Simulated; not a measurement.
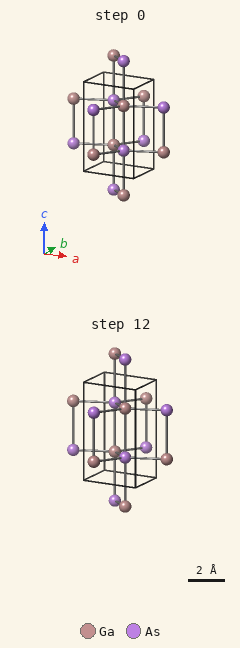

The structure of crystalline GaAs (built on the h-MgO (five-fold) type) before (top) and after (bottom) a relaxation, at one scale.

The picture is a ball-and-stick view of the cell of the calculation, seen slightly off an axis.

Method: DFT, PBEsol, plane waves, PAW.

Input file:
```yaml
crystal:
  lattice:
    - [4.1128602457, 0.0, 0.0]
    - [-2.0564301229, 3.561841455, 0.0]
    - [0.0, 0.0, 5.1408021]
  atoms:
    - { symbol: Ga, position: [0.3333333333, 0.6666666667, 0.25] }
    - { symbol: Ga, position: [0.6666666667, 0.3333333333, 0.75] }
    - { symbol: As, position: [0.6666666667, 0.3333333333, 0.25] }
    - { symbol: As, position: [0.3333333333, 0.6666666667, 0.75] }
kpoints:
  mp_grid: { grid: [6, 6, 4] }
hamiltonian:
  xc: pbesol
scf:
  occupations: { method: fermi_dirac, width: 0.03 }
relax:
  f_tol: 0.01
  cell: {}
  max_steps: 120
```

Run as
```bash
dft run input.yaml --threads 2 --pin off --max-ram 2211MiB --backend cpu --events-out ev --progress --plain --runs-dir out
```

Question: Describe what moved and what it gained.

Answer: The atoms keep their places relative to the cell (all moves are under 0.005 Å). The volume changes by +18.1 %, with a = b 4.113 → 4.269 Å (+3.8 %), c 5.141 → 5.634 Å (+9.6 %). Near-neighbour distances that change, for instance: Ga1–As4 2.570 → 2.817 Å, Ga1–As3 2.375 → 2.464 Å. The space group stays P6_3/mmc (No. 194). After 9 accepted moves (12 points after the start) the energy has fallen by 140 meV per atom. All forces vanish by symmetry, so only the cell relaxes. Pressure: 15.54 GPa at the start and 0.00 GPa at the end. The line search rejected the trial step at point 7 of the run, counted from 0. At 2 points the geometry stayed and the basis and grid were re-selected for the new cell (energy shift of 1.5 meV per atom at most each time). Cost: 38 s on 2 threads of Arm Neoverse N1, with other jobs on the host, peak memory 0.4 GiB.
